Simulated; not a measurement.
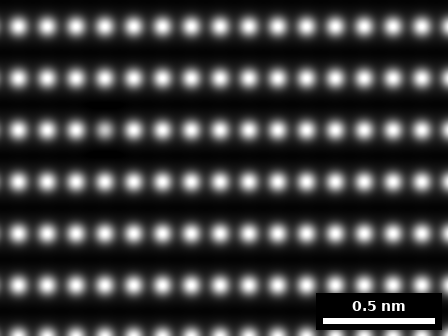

HAADF-like image of V (P6_3/mmc, No. 194) along [210]. The image is simulated as a sum over atoms of Z^1.7, blurred by a 0.60 Å probe (no channelling). The probe carries 25 % of its weight in a tail 2.5 times as wide. The display is stretched by a gamma of 0.65; percentages refer to the linear signal.

The sample is 3 repeats (13.6 Å) thick. One point defect was put into the perfect crystal, without relaxing the atoms around it. Brightness is counted from the darkest point of the image. Host structure: coordinates from a relaxation with DFT PBE, scalar-relativistic, plane waves, PAW; the starting structure was generated, so it need not be a known form of this composition.

### Where is the defect (in Å from the left and the top edge), and what does its contrast suggest?

At about 5 Å from the left and 6 Å from the top. The column is dimmer, which points to a vacancy or a lighter atom. The column holds 3 atoms (V) through the sample, and one V atom is missing, so its peak drops to about 65 % of that of its equals.

Timing: the PBE cell relaxation behind this (2 atoms in its input) needed 61 s of wall time on 2 threads (processor not recorded). The program was a development build.
